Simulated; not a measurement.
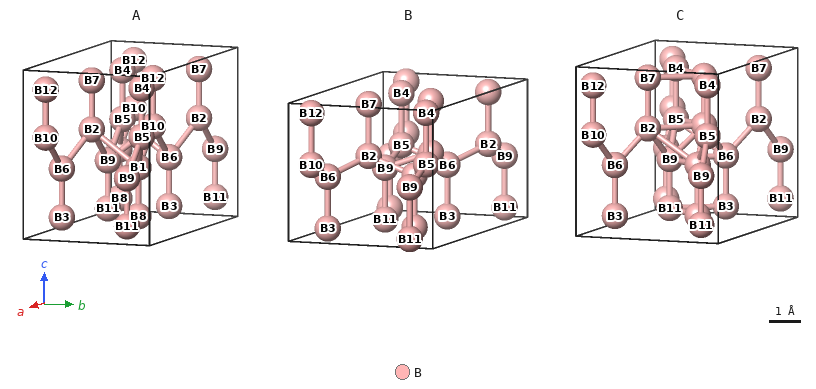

3 geometries from one relaxation of crystalline B (a generated structure, set up in Cmcm) (coarse preliminary run), in shuffled order. The picture is a ball-and-stick view of the conventional cell (2 times the calculation's cell), seen slightly off an axis. Lengths and directions refer to the drawn axes.

Level of theory: DFT PBE, scalar-relativistic, plane waves, PAW. (plane-wave cutoff 420 eV; k-point mesh 4 × 4 × 4; occupations gaussian; smearing width 0.1 eV; no spin polarisation; cell and atoms relaxed; force threshold 0.04 eV/Å; at most 70 steps)

Q: Order the frames from highest to lowest energy.

A: B, A, C. They are steps 0, 5, 21, at +491 meV per atom, +102 meV per atom relative to the last. Over 17 accepted moves (21 points after the start) the energy falls by 491 meV per atom. Largest force component: 2.1 eV/Å at the start, 0.01 eV/Å at the end. The pressure goes from 25.79 to 0.05 GPa. The line search rejected the trial steps at points 12, 19 of the run, counted from 0. At 2 points the geometry stayed and the basis and grid were re-selected for the new cell (energy shift of 10.2 meV per atom at most each time). The largest moves relative to the cell, 0.31 Å, are those of B9, B10, B11 and B12. B10 goes along [0 −1 1]. The volume changes by +1.3 %, with a 8.560 → 7.160 Å (−16.3 %), b 5.131 → 5.065 Å (−1.3 %), c 4.611 → 5.657 Å (+22.7 %). Among the contacts that change: B1–B2 1.731 → 2.104 Å, B1–B9 2.200 → 1.963 Å, B1–B10 1.587 → 1.742 Å, B10–B12 1.726 → 1.639 Å. Among the angles between lasting bonds that change: B4–B11–B7 137.2° → 93.5°, B8–B4–B11 126.4° → 94.2°, B9–B11–B12 109.6° → 134.3°. The space group stays Cmcm (No. 63).

Cost: the PBE cell relaxation behind this (12 atoms in its input) took 93 s of wall time on one thread of Arm Neoverse V1, with a peak memory of 0.35 GiB. Launch command: `dft run input.yaml --threads 1 --pin off --max-ram 2560MiB --backend cpu --events-out ev --progress --plain --runs-dir out`. The host was shared with other jobs. The program was a development build.
